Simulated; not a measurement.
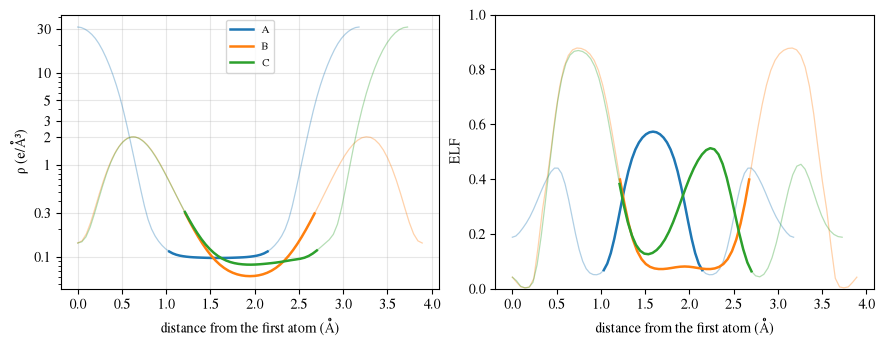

*PrMg₂. Valence pseudo-density and electron localisation function along straight lines between neighbouring atoms. Thin, pale parts lie inside the atomic spheres.*

Space group Fd-3m; a generated structure, not necessarily the stable one; changed on purpose from its base cell (volume × 1.10); computed pressure about −3 GPa in this cell; computed without spin polarisation; no Hubbard U on the f states and no spin–orbit coupling.

The calculation used DFT PBE, scalar-relativistic, plane waves, PAW; 4f electrons in the core of a trivalent norm-conserving potential.

The density is the valence pseudo-density of a pseudopotential calculation; it isn't the true density close to the nuclei.

Which curve belongs to which contact (Mg–Mg, Pr–Mg and Pr–Pr)? The first atom named is at distance zero.

Curve A: Mg–Mg (3.18 Å): the density is about 0.1 e/Å³ at the midpoint; the ELF reaches about 0.55 near the midpoint. Curve B: Pr–Pr (3.89 Å): ρ at the midpoint is about 0.06 e/Å³; the ELF is about 0.10 at the midpoint (no shared electron pair shows on this line). Curve C: Pr–Mg (3.73 Å): ρ is about 0.08 e/Å³ halfway; the ELF is about 0.30 at the midpoint; no shared electron pair shows on this line.

A run of the PBE single point behind this (6 atoms in its input) needed 13 s on one thread of Arm Neoverse V2, with a peak memory of 0.51 GiB. The command was `dft run input.yaml --threads 1 --pin off --max-ram 2816MiB --backend cpu --events-out ev --progress --plain --runs-dir out`. The host was shared, so the time is rough. The program was a development build.
